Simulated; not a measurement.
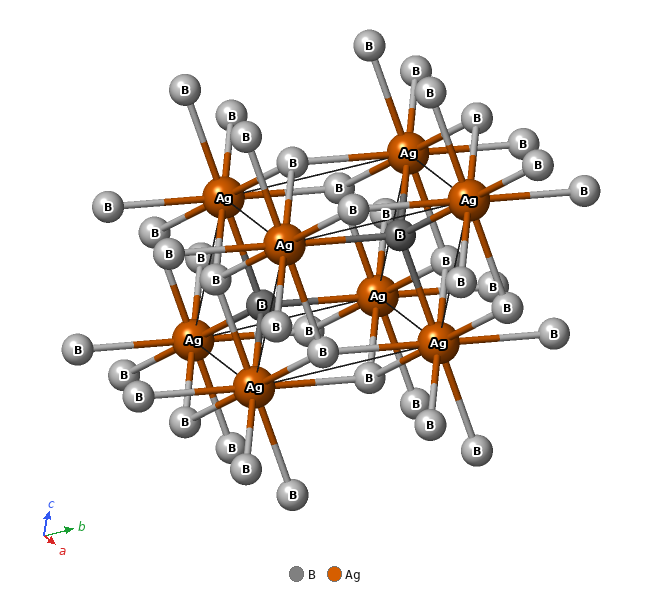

We look at a ball-and-stick model of the crystal slightly off an axis. The simulation cell is outlined; an atom on or near a face, edge or corner is repeated at each equivalent position. Every bond is drawn to its end, so some atoms lie outside the box, in fainter colours.

The calculation used an electronic-structure code, DFT, PAW plane waves, r2SCAN, with a 500 eV plane-wave basis, k-grid 12×12×12, Fermi-Dirac smearing of 0.1 eV, no spin polarisation.

Predict the Bader charges.

Ag -0.29 e; B +0.15 e. Little charge moves, as in a metallic or covalent solid.

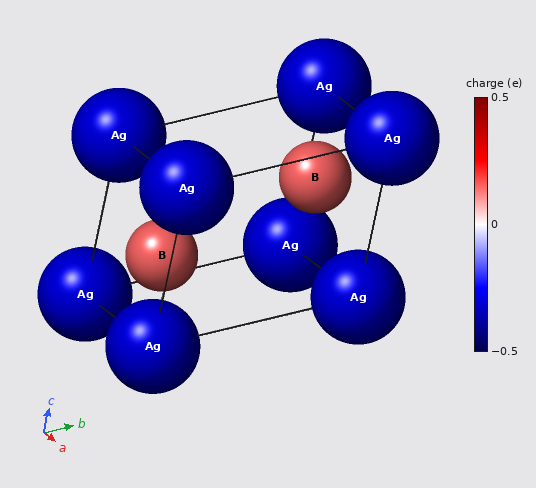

The atoms coloured by those charges.

The structure was taken from a generated cell, made by putting these elements into a known structure type (the compound may or may not exist in this form). This is the structure after a relaxation with DFT, PAW plane waves, r2SCAN.

The run behind this (3 atoms in its input) took 18 s of wall time on 2 threads of Intel Xeon 6975P-C (Granite Rapids), with a peak memory of 0.48 GiB. The host was shared, so the time is rough. The program was a development build.
